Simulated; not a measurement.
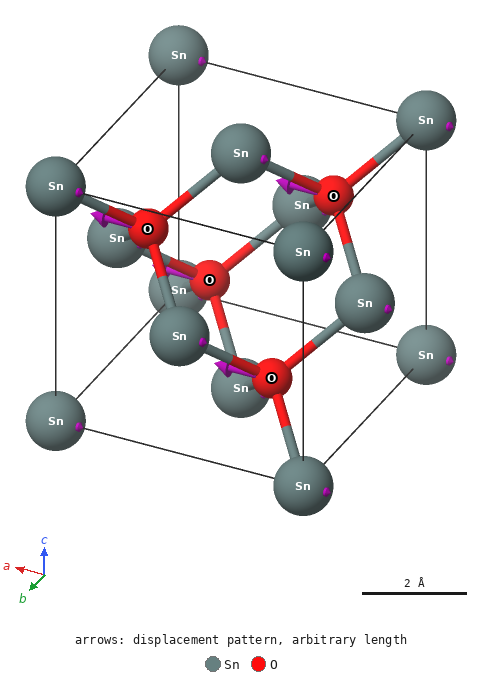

One vibrational mode of crystalline SnO (a generated structure) at a fixed volume at the zone centre. Displacements are drawn as purple arrows; their common scale and sign are arbitrary. The picture is a ball-and-stick view of the conventional cell (4 times the calculation's cell), seen from a free direction. Lengths and directions refer to the drawn axes.

Level of theory: DFT LDA, scalar-relativistic, plane waves, PAW.

Input file:
```yaml
crystal:
  lattice:
    - [0.0, 2.6732, 2.6732]
    - [2.6732, 0.0, 2.6732]
    - [2.6732, 2.6732, 0.0]
  atoms:
    - { symbol: Sn, position: [0.0, 0.0, 0.0] }
    - { symbol: O, position: [0.25, 0.25, 0.25] }
basis:
  ecutwfc: 420
kpoints:
  mp_grid: { grid: [10, 10, 10] }
hamiltonian:
  xc: lda
scf:
  occupations: { method: fermi_dirac, width: 0.15 }
output:
  eigenvalues: true
phonons:
  method: dfpt
  eigenvectors: true
```

Launched with:
```bash
dft run input.yaml --threads 4 --pin off --max-ram 12288MiB --backend cpu --events-out ev --progress --plain --runs-dir out
```

The frequencies depend somewhat on the k-mesh and the smearing.

> Describe the mode and give its frequency.

This is the T₂ mode (triply degenerate; one member of the set is drawn) at 209 cm⁻¹, the only optical level, infrared- and Raman-active by symmetry. The O sublattice moves against the Sn sublattice, along a; the kinetic energy is shared as O 88 %, Sn 12 %. In this calculation the crystal has no gap, so free carriers would screen its infrared response.

Cost: the LDA phonon run behind this took 5.6 s of wall time on 4 threads of Intel Xeon at 2.7 GHz, with a peak memory of 0.51 GiB. The host was shared, and the program was a development build.
